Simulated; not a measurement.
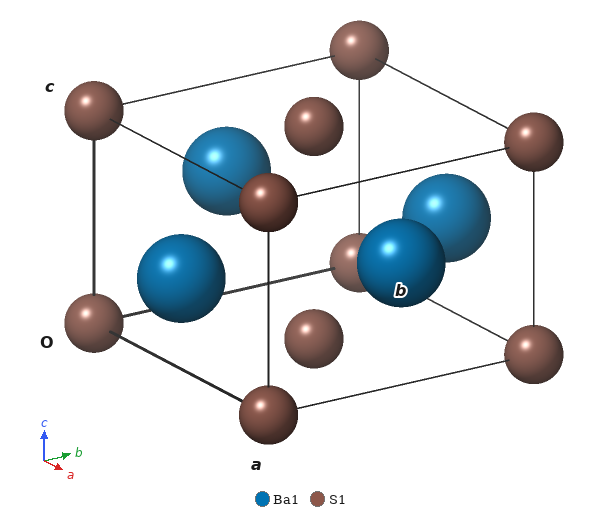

For BaS, the end point of a relaxation with the program, DFT PBEsol, scalar-relativistic, plane waves, PAW; the starting structure was generated, so it need not be a known form of this composition: one unit cell; atoms that symmetry makes equivalent share a colour (atoms on faces, edges and corners are repeated). The drawing is computed from the coordinates (standard cell, symmetry found to 0.002 Å).

a = 5.342 Å, b = 5.342 Å, c = 3.809 Å, α = 90.00°, β = 90.00°, γ = 90.00°; space group P4/nmm (No. 129, origin choice 1).

One atom of each site: Ba1 (1/2, 0, 0.426); S1 (0, 0, 0).

### Give the multiplicity, Wyckoff letter and site symmetry of each site.

| site | Wyckoff | symmetry |
| --- | --- | --- |
| Ba1 | 2c | 4mm |
| S1 | 2a | -4m2 |

### How many free positional parameters does the structure have?

1: Ba1 1, S1 0.

Time and hardware: the PBEsol cell relaxation behind this (4 atoms in its input) took 7.1 s (wall time) on 4 threads (processor not recorded). The program was a development build.
